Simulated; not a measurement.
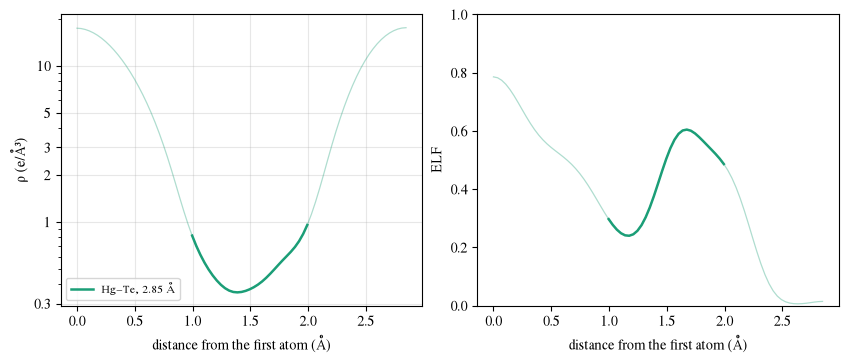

Figure. HgTe. Valence pseudo-density and electron localisation function along straight lines between neighbouring atoms. Thin, pale parts lie inside the atomic spheres.

Space group P6₃mc; started from the wurtzite prototype, which need not be the ambient phase.

Computed with DFT, PBEsol, plane waves, PAW.

The density is the valence pseudo-density of a PAW calculation; it isn't the true density close to the nuclei.

```
CELL_PARAMETERS angstrom
4.64260 0.00000 0.00000
-2.32130 4.02061 0.00000
0.00000 0.00000 7.62450
ATOMIC_POSITIONS crystal
Hg 0.33333 0.66667 0.00050
Hg 0.66667 0.33333 0.50050
Te 0.33333 0.66667 0.37450
Te 0.66667 0.33333 0.87450
```

### What can be read from the curves?

Hg–Te (2.85 Å): ρ is about 0.36 e/Å³ halfway; the ELF is about 0.40 at the midpoint and 0.25 at its lowest between the atoms.

Cost: the PBEsol single point behind this (4 atoms in its input) needed 3.9 s of wall time on 4 threads (processor not recorded). The program was a development build.
